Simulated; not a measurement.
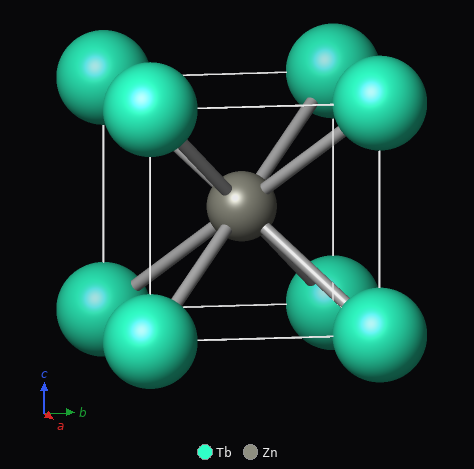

This ball-and-stick model is shown slightly off an axis. The wireframe shows the conventional unit cell.

Cell constants: a = 3.578 Å, b = 3.578 Å, c = 3.578 Å, α = 90.00°, β = 90.00°, γ = 90.00°.

Question: Determine the stoichiometry.

Answer: TbZn. The cell holds 1 Tb, 1 Zn, counting shared atoms by their share.

Question: Space group?

Answer: Pm-3m (No. 221), with Tb on 1a and Zn on 1b.

Question: Give the prototype.

Answer: Caesium chloride (CsCl, B2) type.

It derives from a structure type known for this compound. Earlier steps of the study may have refined or changed the cell and positions. It was the input of a calculation with the program.

The PBE+U single point behind this (4 atoms in its input) took 56 s of wall time on 2 threads of Arm Neoverse V1, with a peak memory of 0.64 GiB. The host was shared, and the program was a development build.
